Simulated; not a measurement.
## Run report: HfN, geometry relaxation (part 1 of 2)

HfN (Fm-3m, 2 atoms in the cell), computed with DFT PBEsol, scalar-relativistic, plane waves, PAW, no spin polarisation.

The structure was built on a prototype by a generator; it need not be a known phase.

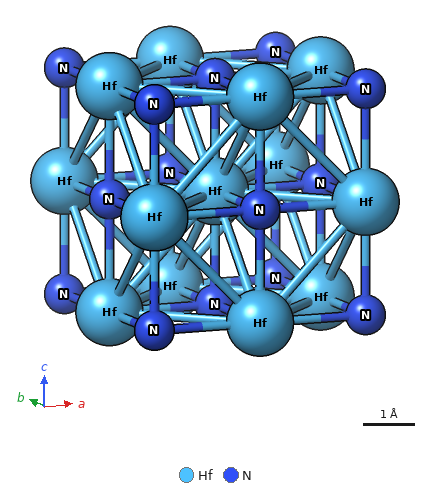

**Figure 1.** The structure as given in the input (ball-and-stick view of the cell 4 times as large as that of the calculation, set on its symmetry axes, seen slightly off an axis). Near neighbours in the crystal (not all of them lie inside the picture): Hf has 12 Hf at 3.19 Å and 6 N at 2.26 Å; N has 6 Hf at 2.26 Å.

## Key numbers

- outcome: converged
- space group (tolerance 0.01 Å): Fm-3m (225)
- electrons treated: 31
- free energy: −15980.2512 eV
- Fermi energy: 23.968 eV
- gap on the k-point mesh: none (metallic)
- pressure: 0.00 GPa
- final volume: 22.80 Å³
- largest force (length of the vector) at the end: under 0.001 eV/Å
- final cell: a = 3.183 Å, b = 3.183 Å, c = 3.183 Å, α = 60.00°, β = 60.00°, γ = 60.00°
- hardware: 2 threads of Intel Xeon (Granite Rapids), 64 GiB of memory available, shared host
- wall time: 6.8 s (CPU time 13 s)
- peak memory: 0.51 GiB

Spin–orbit coupling is left out, which matters for Hf. The cell holds an odd number of electrons but the run has no spin polarisation.

## Input
```yaml
crystal:
  lattice:
    - [0.0, 2.2590026142, 2.2590026142]
    - [2.2590026142, 0.0, 2.2590026142]
    - [2.2590026142, 2.2590026142, 0.0]
  atoms:
    - { symbol: Hf, position: [0.5, 0.5, 0.5] }
    - { symbol: "N", position: [0.0, 0.0, 0.0] }
basis:
  ecutwfc: 420
kpoints:
  mp_grid: { grid: [16, 16, 16] }
hamiltonian:
  xc: pbesol
scf:
  occupations: { method: gaussian, width: 0.1 }
output:
  forces: true
  stress: true
  eigenvalues: true
relax:
  adjacent_minimum: "off"
  f_tol: 0.005
  max_steps: 80
  cell: { stress_tol: 0.05 }
```

Launched with:
```bash
dft run input.yaml --threads 2 --pin off --max-ram 4096MiB --backend cpu --events-out ev --progress --plain --runs-dir out
```

## Log
```
Engine: dft, x86_64-unknown-linux-gnu
Pseudopotentials: kind: paw
Pseudopotential: Hf, paw, valence charge 26, recommended cutoff 420 eV (normal), Hf.paw
Pseudopotential: N, paw, valence charge 5, recommended cutoff 420 eV (normal), N.paw
Functional definition: PBEsol
  exchange = pbesol_x
  correlation = pbesol_c
Crystal: 2 atoms, lattice volume = 23.056 Å³
Basis set: ecut = 420 eV, 459 PW (Γ), exchange–correlation on 48×48×48 points (8 copies of the dense FFT grid, shifted against one another)
Bands: 20, of which v1, the nominal top of the filled ones, is band 16 counted from 1 (15 counted from 0)
Symmetry: 48 space group operations
Space group: Fm-3m (ITA 225), of the structure as read, at distance tolerance 2.8e-5 Å
k-points: 145 of 4096
Non-local potential: Hf, projectors of the file, l = 0: 3, l = 1: 2, l = 2: 2, l = 3: 3
Non-local potential: N, projectors of the file, l = 0: 2, l = 1: 2, l = 2: 1
PAW form: soft (Blöchl's): semilocal exchange-correlation on the pseudo side does not see the compensation charge
PAW frozen core: Hf, regenerated for the run's functional, and the local potential with it (the file was generated under x = pbe(κ = 0.804, μ = 0.2195149727645171), c = pbe(β = 0.06672455060314922))
PAW frozen core: N, regenerated for the run's functional, and the local potential with it (the file was generated under x = pbe(κ = 0.804, μ = 0.2195149727645171), c = pbe(β = 0.06672455060314922))
PAW one-centre angular grid: Hf, 590 points (default); XC on 64 Gauss nodes
PAW one-centre angular grid: N, 110 points (default); XC on 64 Gauss nodes
Initial density: superposition of atomic densities (neutral atoms: chi_scale 0, normalization atom), corrected by the library's trained network
Initial wavefunctions: pseudopotential atomic-orbital guess
Functional: x = pbesol(κ = 0.804, μ = 0.12345679012345678), c = pbesol(β = 0.046)
SCF iter   1: F=—  HF=-15980.252766 eV  |F-HF|=—  |Δ(HF+E_count)|=         —  Δρ=8.31e-3  dr2=1.40e-2  ethr=1.77e-3  ⟨swp⟩=4.9  Hψ=12100  notcnv=0
preconditioner: auto → Kerker (q_TF=auto, 2.866 Å⁻¹)  [metal: Δε(μ)=0.004 eV  Ē_g=18.958 eV  σ=0.100 eV  W_gap=0.02  n_scr=14 (ndim 8)  ℏωp=41.6 eV  f_vac=0.000  D(μ)=0.63/eV (n_scr^D=0)]
SCF iter   2: F=—  HF=-15980.248969 eV  |F-HF|=—  |Δ(HF+E_count)|=   3.80e-3  Δρ=2.35e-3  dr2=9.31e-4  ethr=4.50e-5  ⟨swp⟩=1.8  Hψ=4383  notcnv=0
SCF iter   3: F=—  HF=-15980.248754 eV  |F-HF|=—  |Δ(HF+E_count)|=   2.16e-4  Δρ=8.74e-4  dr2=1.21e-4  ethr=3.00e-6  ⟨swp⟩=2.0  Hψ=3360  notcnv=0
SCF iter   4: F=—  HF=-15980.248739 eV  |F-HF|=—  |Δ(HF+E_count)|=   1.48e-5  Δρ=3.29e-4  dr2=1.61e-5  ethr=3.89e-7  ⟨swp⟩=2.0  Hψ=5103  notcnv=0
SCF iter   5: F=—  HF=-15980.248712 eV  |F-HF|=—  |Δ(HF+E_count)|=   2.68e-5  Δρ=9.42e-5  dr2=1.31e-6  ethr=5.20e-8  ⟨swp⟩=2.3  Hψ=5194  notcnv=0
SCF iter   6: F=—  HF=-15980.248713 eV  |F-HF|=—  |Δ(HF+E_count)|=   1.55e-6  Δρ=1.93e-5  dr2=5.85e-8  ethr=3.23e-10  ⟨swp⟩=5.1  Hψ=14661  notcnv=0
SCF iter   7: F=-15980.248713 eV  HF=-15980.248713 eV  |F-HF|=1.48e-8  |Δ(HF+E_count)|=   1.08e-7  Δρ=5.00e-6  dr2=4.24e-9  ethr=1.89e-10  ⟨swp⟩=5.0  Hψ=10918  notcnv=0
SCF 1 converged in 7 iterations: F = -15980.248713 eV  dr2 = 4.24e-9
  greatest PAW one-centre occupation: 0.998 electrons in one spin orbital (limit 2), on the Hf atom at site 0 (counted from 0), in its partial waves of l = 3
relax step   1: F+E_penalty+E_count = -15980.24871335 eV  Δ(F+E_penalty+E_count) = +0.000e0 eV  max|allowed force component| = 1.141e-28 eV/Å  Δτ_max = 0.0000 Å  P = -3.039 GPa  Ω = 23.056 Å³  (7 SCF iters, dr2 threshold 1.00e-7 eV, accepted)
Crystal: 2 atoms, lattice volume = 22.676 Å³
Initial density: handed on by an earlier stage of this run
Initial wavefunctions: those handed on with the density
iter 1 solved again at ethr=3.78e-6 eV; its pass at ethr=3.10e-3 eV (dr2=1.17e-3 eV) is discarded
SCF iter   1: F=—  HF=-15980.251889 eV  |F-HF|=—  |Δ(HF+E_count)|=         —  Δρ=2.26e-3  dr2=1.13e-3  ethr=3.78e-6  ⟨swp⟩=2.2  Hψ=14330  notcnv=0
preconditioner: auto → Kerker (q_TF=auto, 2.874 Å⁻¹)  [metal: Δε(μ)=0.013 eV  Ē_g=19.062 eV  σ=0.100 eV  W_gap=0.07  n_scr=14 (ndim 8)  ℏωp=42.0 eV  f_vac=0.000  D(μ)=0.61/eV (n_scr^D=0)]
SCF iter   2: F=—  HF=-15980.251639 eV  |F-HF|=—  |Δ(HF+E_count)|=   2.50e-4  Δρ=5.27e-4  dr2=6.05e-5  ethr=3.64e-6  ⟨swp⟩=2.0  Hψ=3892  notcnv=0
SCF iter   3: F=—  HF=-15980.251631 eV  |F-HF|=—  |Δ(HF+E_count)|=   7.95e-6  Δρ=2.64e-4  dr2=1.37e-5  ethr=1.95e-7  ⟨swp⟩=2.0  Hψ=4704  notcnv=0
SCF iter   4: F=—  HF=-15980.251632 eV  |F-HF|=—  |Δ(HF+E_count)|=   7.00e-7  Δρ=1.66e-4  dr2=6.45e-6  ethr=4.43e-8  ⟨swp⟩=2.0  Hψ=4640  notcnv=0
SCF iter   5: F=—  HF=-15980.251629 eV  |F-HF|=—  |Δ(HF+E_count)|=   3.07e-6  Δρ=2.90e-5  dr2=1.94e-7  ethr=6.45e-10  ⟨swp⟩=3.8  Hψ=13586  notcnv=0
SCF iter   6: F=-15980.251629 eV  HF=-15980.251629 eV  |F-HF|=7.27e-8  |Δ(HF+E_count)|=   3.06e-7  Δρ=1.42e-5  dr2=3.37e-8  ethr=6.25e-10  ⟨swp⟩=5.2  Hψ=12126  notcnv=0
SCF 2 converged in 6 iterations: F = -15980.251629 eV  dr2 = 3.37e-8
relax step   2: F+E_penalty+E_count = -15980.25162889 eV  Δ(F+E_penalty+E_count) = -2.916e-3 eV  max|allowed force component| = 2.459e-29 eV/Å  Δτ_max = 0.0000 Å  P = +1.690 GPa  Ω = 22.676 Å³  energy of the carried Pulay correction = +1.237e-3 eV  (6 SCF iters, dr2 threshold 2.00e-7 eV, accepted)
Crystal: 2 atoms, lattice volume = 22.810 Å³
iter 1 solved again at ethr=5.01e-7 eV; its pass at ethr=3.10e-3 eV (dr2=1.55e-4 eV) is discarded
SCF iter   1: F=—  HF=-15980.251917 eV  |F-HF|=—  |Δ(HF+E_count)|=         —  Δρ=8.11e-4  dr2=1.47e-4  ethr=5.01e-7  ⟨swp⟩=2.0  Hψ=14002  notcnv=0
preconditioner: auto → Kerker (q_TF=auto, 2.871 Å⁻¹)  [metal: Δε(μ)=0.010 eV  Ē_g=19.045 eV  σ=0.100 eV  W_gap=0.06  n_scr=14 (ndim 8)  ℏωp=41.9 eV  f_vac=0.000  D(μ)=0.62/eV (n_scr^D=0)]
SCF iter   2: F=—  HF=-15980.251883 eV  |F-HF|=—  |Δ(HF+E_count)|=   3.45e-5  Δρ=1.81e-4  dr2=7.35e-6  ethr=4.76e-7  ⟨swp⟩=2.0  Hψ=3878  notcnv=0
SCF iter   3: F=—  HF=-15980.251883 eV  |F-HF|=—  |Δ(HF+E_count)|=   6.73e-8  Δρ=9.20e-5  dr2=1.70e-6  ethr=2.37e-8  ⟨swp⟩=2.0  Hψ=4920  notcnv=0
SCF iter   4: F=—  HF=-15980.251883 eV  |F-HF|=—  |Δ(HF+E_count)|=   1.08e-7  Δρ=5.94e-5  dr2=8.29e-7  ethr=5.49e-9  ⟨swp⟩=2.0  Hψ=4640  notcnv=0
SCF iter   5: F=-15980.251882 eV  HF=-15980.251882 eV  |F-HF|=2.08e-8  |Δ(HF+E_count)|=   3.67e-7  Δρ=9.42e-6  dr2=2.11e-8  ethr=6.45e-10  ⟨swp⟩=3.3  Hψ=12278  notcnv=0
SCF 3 converged in 5 iterations: F = -15980.251882 eV  dr2 = 2.11e-8
relax step   3: F+E_penalty+E_count = -15980.25188236 eV  Δ(F+E_penalty+E_count) = -2.535e-4 eV  max|allowed force component| = 1.565e-29 eV/Å  Δτ_max = 0.0000 Å  P = -0.027 GPa  Ω = 22.810 Å³  energy of the carried Pulay correction = +7.976e-4 eV  (5 SCF iters, dr2 threshold 2.00e-7 eV, accepted)
Initial wavefunctions: pseudopotential atomic-orbital guess (no wavefunctions were taken with the density)
iter 1 solved again at ethr=8.29e-9 eV; its pass at ethr=3.10e-3 eV (dr2=2.57e-6 eV) is discarded
SCF iter   1: F=—  HF=-15980.251144 eV  |F-HF|=—  |Δ(HF+E_count)|=         —  Δρ=5.83e-5  dr2=1.49e-7  ethr=8.29e-9  ⟨swp⟩=3.7  Hψ=21473  notcnv=0
preconditioner: auto → Kerker (q_TF=auto, 2.871 Å⁻¹)  [metal: Δε(μ)=0.011 eV  Ē_g=19.042 eV  σ=0.100 eV  W_gap=0.06  n_scr=14 (ndim 8)  ℏωp=41.9 eV  f_vac=0.000  D(μ)=0.61/eV (n_scr^D=0)]
SCF iter   2: F=—  HF=-15980.251142 eV  |F-HF|=—  |Δ(HF+E_count)|=   1.69e-6  Δρ=3.05e-5  dr2=4.85e-8  ethr=4.80e-10  ⟨swp⟩=2.0  Hψ=4599  notcnv=0
SCF iter   3: F=—  HF=-15980.251142 eV  |F-HF|=—  |Δ(HF+E_count)|=   2.49e-8  Δρ=1.55e-5  dr2=1.04e-8  ethr=1.57e-10  ⟨swp⟩=2.0  Hψ=5044  notcnv=0
SCF iter   4: F=—  HF=-15980.251142 eV  |F-HF|=—  |Δ(HF+E_count)|=   1.16e-8  Δρ=2.24e-6  dr2=5.49e-10  ethr=3.37e-11  ⟨swp⟩=2.0  Hψ=5160  notcnv=0
SCF iter   5: F=—  HF=-15980.251142 eV  |F-HF|=—  |Δ(HF+E_count)|=  1.02e-10  Δρ=1.23e-6  dr2=1.69e-10  ethr=1.77e-12  ⟨swp⟩=2.0  Hψ=5159  notcnv=0
SCF iter   6: F=-15980.251142 eV  HF=-15980.251142 eV  |F-HF|=1.82e-12  |Δ(HF+E_count)|=  5.09e-11  Δρ=1.87e-7  dr2=4.40e-12  ethr=1.00e-12  ⟨swp⟩=4.5  Hψ=15215  notcnv=0
SCF 4 converged in 6 iterations: F = -15980.251142 eV  dr2 = 4.40e-12
relax step   4: F+E_penalty+E_count = -15980.25114186 eV  Δ(F+E_penalty+E_count) = +7.405e-4 eV  max|allowed force component| = 2.952e-29 eV/Å  Δτ_max = 0.0000 Å  P = -0.070 GPa  Ω = 22.810 Å³  stress off target by 6.98e-2 GPa  SCF on the basis re-selected at this cell (its energy is not comparable with the rows above)  (6 SCF iters)
basis re-selected at this cell: Δ(F+E_penalty+E_count) = +7.405e-4 eV, ΔP = -0.043 GPa vs the last step (what re-selecting the basis moved, of the pressure what is left beyond the Pulay correction that the steps carried, after the strain that the cell walked since its last selection, with what the two solves' SCF thresholds leave and, on support functions, any second-order correction that the steps lacked; it is no measure of the basis error at this ecutwfc). This SCF's stress stands 6.98e-2 GPa from its target on what of the cell is left free (relax.cell.stress_tol is 5.00e-2 GPa) and its largest allowed force component is 2.95e-29 eV/Å (relax.f_tol is 5.00e-3 eV/Å): not within both, so this SCF does not close the relaxation
Crystal: 2 atoms, lattice volume = 22.805 Å³
iter 1 solved again at ethr=8.34e-10 eV; its pass at ethr=3.10e-3 eV (dr2=2.58e-7 eV) is discarded
SCF iter   1: F=—  HF=-15980.251163 eV  |F-HF|=—  |Δ(HF+E_count)|=         —  Δρ=3.32e-5  dr2=2.46e-7  ethr=8.34e-10  ⟨swp⟩=2.0  Hψ=13960  notcnv=0
preconditioner: auto → Kerker (q_TF=auto, 2.872 Å⁻¹)  [metal: Δε(μ)=0.011 eV  Ē_g=19.043 eV  σ=0.100 eV  W_gap=0.06  n_scr=14 (ndim 8)  ℏωp=41.9 eV  f_vac=0.000  D(μ)=0.61/eV (n_scr^D=0)]
SCF iter   2: F=—  HF=-15980.251161 eV  |F-HF|=—  |Δ(HF+E_count)|=   1.79e-6  Δρ=7.62e-6  dr2=1.27e-8  ethr=7.95e-10  ⟨swp⟩=2.0  Hψ=3861  notcnv=0
SCF iter   3: F=-15980.251161 eV  HF=-15980.251161 eV  |F-HF|=7.22e-10  |Δ(HF+E_count)|=  5.55e-10  Δρ=3.84e-6  dr2=2.92e-9  ethr=3.93e-11  ⟨swp⟩=4.5  Hψ=10533  notcnv=0
SCF 5 converged in 3 iterations: F = -15980.251161 eV  dr2 = 2.92e-9
```
